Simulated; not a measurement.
System: Te₂W (slab), 3 atoms in the cell, 1H type, biaxial strain −0.020, atoms relaxed. Starting structure of the relaxation:

```
W Te
1.0
     3.43990    0.00000    0.00000
    -1.71995    2.97904    0.00000
     0.00000    0.00000   32.00000
W Te
1 2
Direct
  0.00000 0.00000 0.50000
  0.33333 0.66667 0.55700
  0.33333 0.66667 0.44300
```

Level of theory: DFT PBE+D3(BJ), scalar-relativistic, plane waves, PAW, no spin polarisation, 12×12×1 k mesh.

What does the potential across the slab give for the band edges against vacuum?

From the vacuum level at the right face the ionisation potential is 4.58 eV and the electron affinity 3.34 eV; the left face gives the same. The slab's gap, their difference before rounding, is 1.24 eV. The two vacuum levels agree, so the slab has no net dipole along its normal. The outermost atoms are 3.7 Å apart, which leaves 28.3 Å of vacuum in a cell 32.0 Å high.

Spin-orbit coupling is left out, which matters for W and Te.

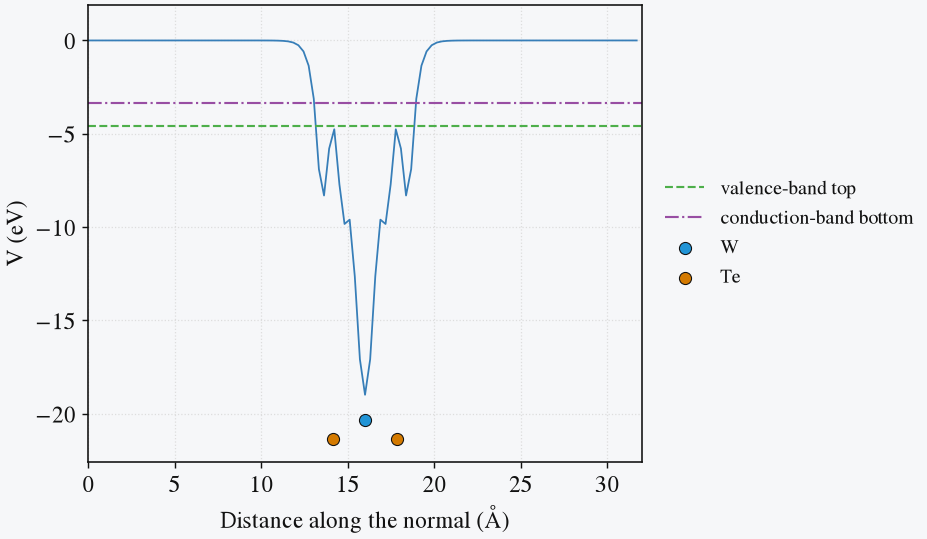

Plane-averaged electrostatic potential energy of an electron across the slab; circles at the bottom mark the heights of the atoms (positions after relaxation).

Timing: the PBE+D3(BJ) relaxation behind this (3 atoms in its input) took 85 s (wall time) on one thread of Arm Neoverse V2, with a peak memory of 0.53 GiB. Launch command: `dft run input.yaml --threads 1 --pin off --max-ram 2560MiB --backend cpu --events-out ev --progress --plain --runs-dir out`. The host was shared, so the time is rough. The program was a development build.
